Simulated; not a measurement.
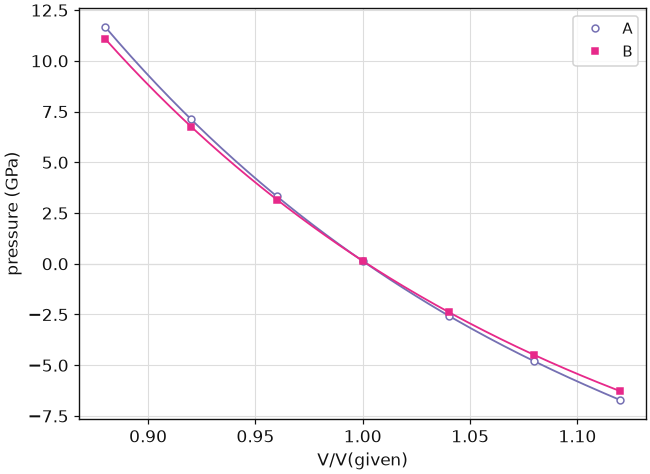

The figure shows the pressure against V/V(given), with one curve for each functional, for Be (space group Pm-3m). The labels are replaced by letters. In alphabetical order the cases are: BLYP; RPBE.

Method: plane-wave DFT, scalar-relativistic PAW made under PBE with cores redone for the functional, no dispersion; the given relaxed cell is scaled uniformly, energy at zero smearing counts from the unscaled cell, pressure at the given Fermi-Dirac smearing is positive in compression. All runs: no spin polarisation.

```
       setting     value
   wave cutoff    420 eV
smearing width    0.1 eV
        k mesh  16×16×16
```

Which letter stands for which functional?

Answer. A: RPBE; B: BLYP.

Timing: 14 timed runs behind this took 0.51 to 0.72 s of wall time each (median 0.61 s), on 2 threads of Arm Neoverse V1 (where recorded). Some hosts were shared, so the times are rough. The program was a development build.
